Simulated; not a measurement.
# Band-structure calculation, with input and output: ZrS₂ (part 2 of 2)

ZrS₂ (P-3m1, 3 atoms in the cell); DFT, HSE06, plane waves, PAW, no spin polarisation; cutoff 420 eV, 6×6×4 k-mesh, fixed occupations. The structure was built on a prototype by a generator. The geometry comes from this level: r2scan-rvv10 (a point of a series of strains).

Geometry of the input (Å; fractional positions):
```
3.6744  0.0000  0.0000
-1.8372  3.1821  0.0000
0.0000  0.0000  5.8569
Zr 0.0000  0.0000  0.0000
S  0.3333  0.6667  0.2462
S  0.6667  0.3333  0.7538
```

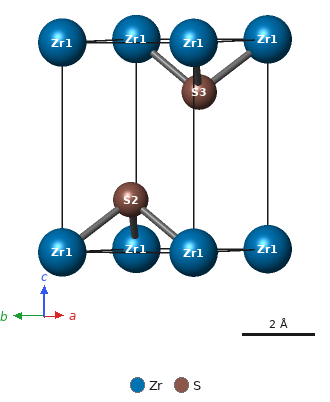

*The structure (ball-and-stick view of the cell of the calculation, seen at an oblique angle; atoms are numbered from 1 in the order of the input). An atom can appear more than once, as a periodic image.*

Output, continued:
```
--- Stress (GPa, compression-positive) ---
       -0.116239       0.000000      -0.000000
       -0.000000      -0.116239      -0.000000
       -0.000000       0.000000       0.530446
  P = ⅓ Tr σ = 0.0993 GPa (0.993 kbar)
--- Band table (eV; the first three rows and the last of 24) ---
  k-point 0: bands = ["-45.9144", "-22.5910", "-22.4120", "-22.4120", "-7.5849", "-5.9021", "1.6068", "3.3508", "3.3508", "6.3685", "6.3685", "6.5593", "8.9401", "8.9401", "9.8546", "12.3964"]
  k-point 1: bands = ["-45.9144", "-22.5912", "-22.4120", "-22.4120", "-7.4602", "-6.1058", "2.0971", "3.3740", "3.3740", "5.6494", "6.2906", "6.2906", "8.9196", "8.9196", "10.0883", "12.6072"]
  k-point 2: bands = ["-45.9144", "-22.5914", "-22.4120", "-22.4120", "-7.2901", "-6.3508", "2.8691", "3.3981", "3.3981", "4.5714", "6.2141", "6.2141", "8.8985", "8.8985", "10.2055", "12.8367"]
  k-point 23: bands = ["-45.8901", "-22.6239", "-22.6239", "-22.5165", "-6.1316", "-6.1316", "2.5881", "2.5881", "3.0710", "4.2303", "4.5188", "4.5188", "9.7732", "10.3877", "10.3877", "13.1016"]
```

File bands.tsv:
```
# k_distance	band_0	band_1	band_2	band_3	band_4	band_5	band_6	band_7	band_8	band_9	band_10	band_11	band_12	band_13	band_14	band_15
# fermi_ev = 6.559315
# lock_threshold_ev = 1e-6
# [0, 0, 0] at k_distance = 0.000000
# [0.5, 0, 0] at k_distance = 0.987263
# [0.3333333333, 0.3333333333, 0] at k_distance = 1.557260
# [0, 0, 0.5] at k_distance = 2.817143
# [0.5, 0, 0.5] at k_distance = 3.804406
# [0.3333333333, 0.3333333333, 0.5] at k_distance = 4.374402
# [-0.088542, 0.041667, 0] at k_distance = 5.713435
# [0, 0.5, 0.5] at k_distance = 6.851641
# levels_relative_to = fermi_ev
# free_energy_ev = -5996.278365
# largest_residual_norms_ev = 4.932e-4 1.400e-4 1.682e-4 1.694e-4 2.562e-4 2.157e-4 1.038e-3 9.235e-4 4.945e-4 9.770e-4 5.785e-4 8.520e-4 2.189e-3 8.258e-4 8.644e-4 1.405e-3
0.000000	-52.473751	-29.150285	-28.971310	-28.971310	-14.144207	-12.461434	-4.952473	-3.208552	-3.208552	-0.190773	-0.190773	0.000000	2.380772	2.380772	3.295242	5.837045
0.987263	-52.452126	-29.279661	-29.082927	-29.038532	-13.006484	-12.532609	-4.904144	-2.985252	-2.836865	-2.738415	-2.111367	-1.494731	1.842682	4.270567	4.568734	6.769067
1.557260	-52.449431	-29.183358	-29.183358	-29.075659	-12.686790	-12.686790	-3.900277	-3.789308	-3.789308	-2.363425	-2.363425	-1.709967	3.058418	4.139749	4.139749	5.920160
2.817143	-52.473748	-29.150738	-28.971303	-28.971303	-13.849444	-12.910130	-3.690218	-3.161232	-3.161232	-1.987889	-0.345251	-0.345251	2.339175	2.339175	3.646226	6.277360
3.804406	-52.452134	-29.279407	-29.083042	-29.038651	-13.107661	-12.400180	-5.049838	-3.698682	-3.017149	-2.557734	-1.196203	-0.923336	1.677619	4.248694	4.575812	6.211711
4.374402	-52.449443	-29.183200	-29.183200	-29.075768	-12.690903	-12.690903	-3.971205	-3.971205	-3.488278	-2.329057	-2.040490	-2.040490	3.213884	3.828351	3.828351	6.542267
5.713435	-52.472524	-29.146513	-28.989328	-28.975281	-14.075571	-12.480595	-4.860395	-3.274370	-3.168854	-0.609295	-0.379444	0.011672	2.476734	2.557239	3.355430	5.580658
6.851641	-52.452134	-29.279407	-29.083042	-29.038651	-13.107661	-12.400180	-5.049838	-3.698682	-3.017149	-2.557734	-1.196203	-0.923336	1.677619	4.248694	4.575812	6.211711
```

File rho_z.tsv:
```
# z_ang	rho[e/angstrom^3]
# format = dft-planar-average/11
# lattice	3.674399085	0.000000000	0.000000000
# lattice	-1.837199543	3.182122951	0.000000000
# lattice	0.000000000	0.000000000	5.856856274
# sites	3
# site	40	0.000000000	0.000000000	0.000000000
# site	16	0.000000000	2.121415301	1.442148128
# site	16	1.837199543	1.060707650	4.414708147
0.000000	7.511334e-1
0.146421	7.435080e-1
0.292843	7.062398e-1
0.439264	6.255101e-1
0.585686	5.246630e-1
0.732107	4.461376e-1
0.878528	4.082548e-1
1.024950	3.956786e-1
1.171371	3.849260e-1
1.317793	3.683402e-1
1.464214	3.517179e-1
1.610635	3.376722e-1
1.757057	3.184393e-1
1.903478	2.836610e-1
2.049900	2.323769e-1
2.196321	1.746857e-1
2.342743	1.230614e-1
2.489164	8.434732e-2
2.635585	5.906059e-2
2.782007	4.509916e-2
2.928428	4.066717e-2
3.074850	4.509916e-2
3.221271	5.906059e-2
3.367692	8.434732e-2
3.514114	1.230614e-1
3.660535	1.746857e-1
3.806957	2.323769e-1
3.953378	2.836610e-1
4.099799	3.184393e-1
4.246221	3.376722e-1
4.392642	3.517179e-1
4.539064	3.683402e-1
4.685485	3.849260e-1
4.831906	3.956786e-1
4.978328	4.082548e-1
5.124749	4.461376e-1
5.271171	5.246630e-1
5.417592	6.255101e-1
5.564013	7.062398e-1
5.710435	7.435080e-1
```

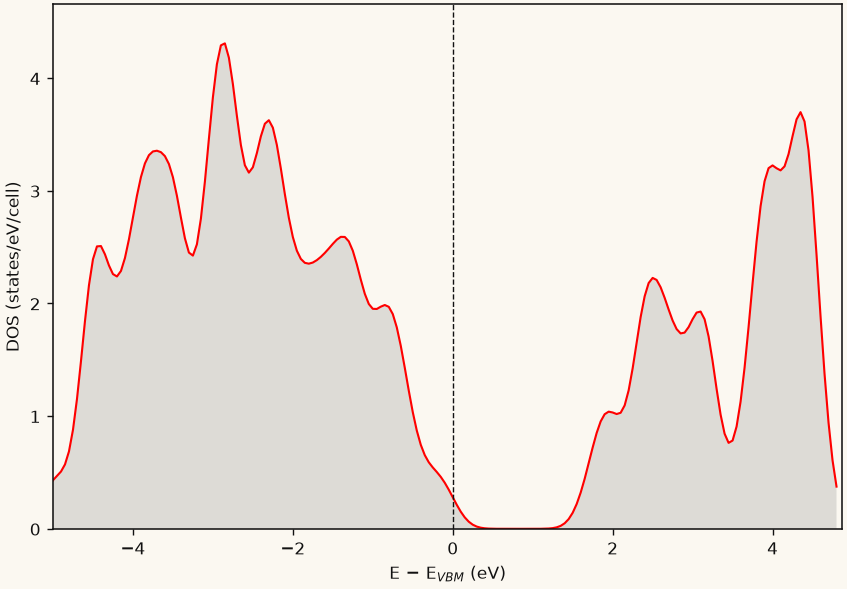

*Density of states (the curve is built from the levels of the k mesh with Gaussians 0.4 eV wide, which also blur the band edges), with energies from the valence-band top.*

There is a gap of 1.68 eV on the k-point mesh. Small ripples come from the finite k-point mesh.

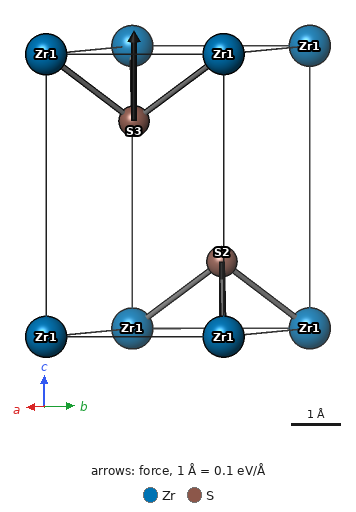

*Forces on the atoms as black arrows (ball-and-stick view of the cell of the calculation, seen at an oblique angle; atoms are numbered from 1 in the order of the input).*

The largest act on S2, S3 (0.19 eV/Å). The geometry is not a stationary point of this energy.

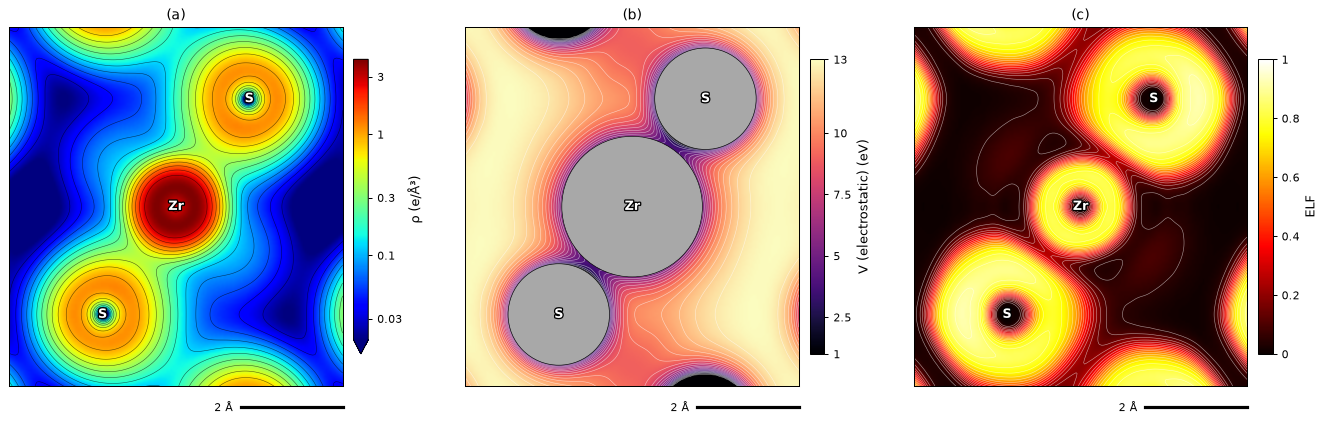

*(a) valence electron density; (b) electrostatic potential (local pseudopotential plus Hartree) felt by an electron; (c) electron localisation function on the (110) plane of the conventional cell. Grey discs, where drawn, cover atomic cores.*

The section cuts through Zr and S sites. Zr–S (2.57 Å): the density is about 0.44 e/Å³ at the midpoint; the ELF is about 0.40 at the midpoint. Away from the nuclei the density in this plane falls to 0.009 e/Å³ at its lowest. The strong features right at Zr lie inside the PAW spheres (semicore, d or f shells) and say nothing about bonding. Outside the cores the potential energy rises away from the atoms and is highest about 2.0 Å from the nearest atoms; outside the discs it spans about 11 eV, and its zero is arbitrary. The plotted fields are those of the smooth pseudo-waves, so they aren't physical inside the PAW spheres.

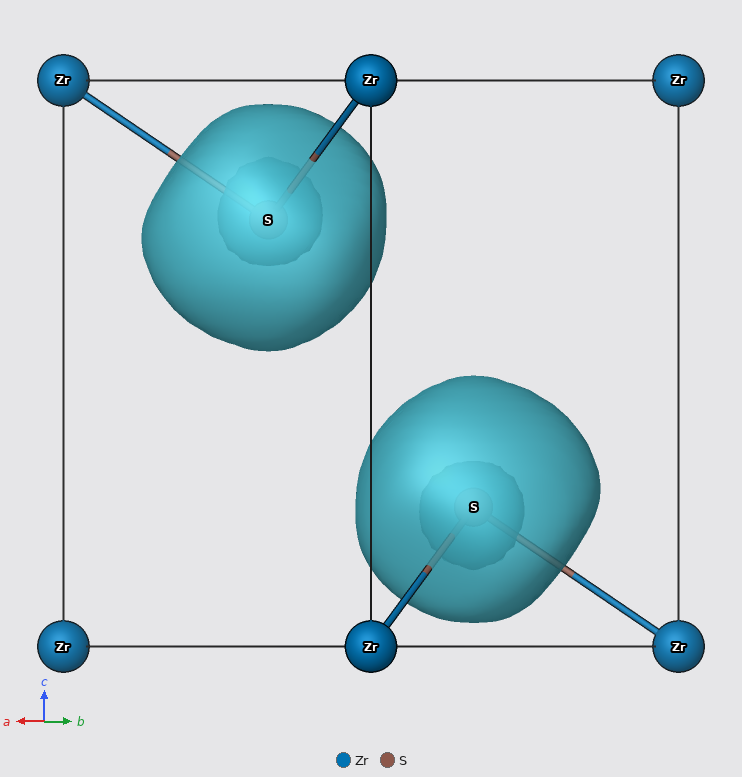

*Isosurface of the electron localisation function at 0.7 (cyan), seen along [110]. Only the valence region is drawn (cores and ρ < 0.01 e/Å³ removed). Sticks mark near contacts. The outline is the cell set on symmetry axes.*

Profiles from the grid: Zr–S (2.57 Å): the ELF is about 0.40 at the midpoint.

Timing: the HSE06 single point behind this (3 atoms in its input) needed 35 s on one NVIDIA H100 GPU, with 2 threads of AMD EPYC 7R13 (Zen 3). The host was shared with other jobs. The program was a development build.
